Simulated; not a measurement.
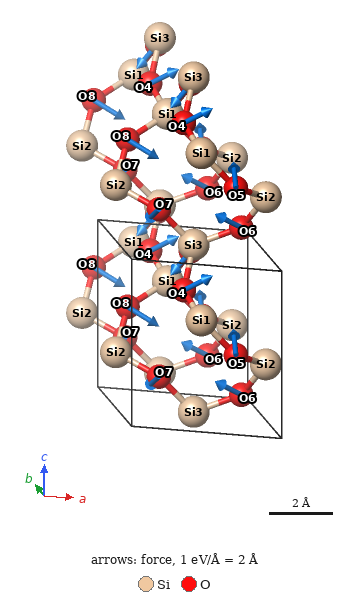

Starting geometry of a crystal of SiO2 (a generated structure, set up in P3_221) with the computed forces as blue arrows. Style: ball-and-stick. Shown: the cell of the calculation, repeated 1 × 2 × 2 with one cell outlined, slightly off an axis.

Level of theory: DFT, PBE, plane-wave PAW, default files, scalar-relativistic, frozen cores. Settings: plane-wave cutoff 420 eV; k-point mesh 7 × 7 × 6; occupations fermi dirac; smearing width 0.02 eV; no spin polarisation; potentials kind: paw, frozen_core: stored; atoms relaxed in a fixed cell; force threshold 0.02 eV/Å; at most 60 steps.

Q: What follows when this structure is relaxed?

A: It isn't relaxed: the largest force vector, on O atoms, is 0.59 eV/Å. The final displacements follow the starting forces only in part (cosine between the two patterns 0.80). The largest moves, 0.13 Å, are those of O atoms. By element the largest moves are O 0.13 Å, Si 0.05 Å. The cell stays as it was. Some distances before and after: O–Si 1.659 → 1.628 Å. Among the angles between lasting bonds that change: Si–O–Si 140.8° → 146.4°. The space group stays P3_221 (No. 154). The energy falls by 19.3 meV per atom in 4 accepted moves (6 points after the start). Largest force component: 0.51 eV/Å at the start, 0.0051 eV/Å at the end. The line search rejected the trial step at point 3 of the run, counted from 0. 1 step only repeated the SCF at the same geometry. The run took 6 s on 4 threads of AMD EPYC 9R45 (Zen 5) (shared host), peak memory 0.54 GiB.
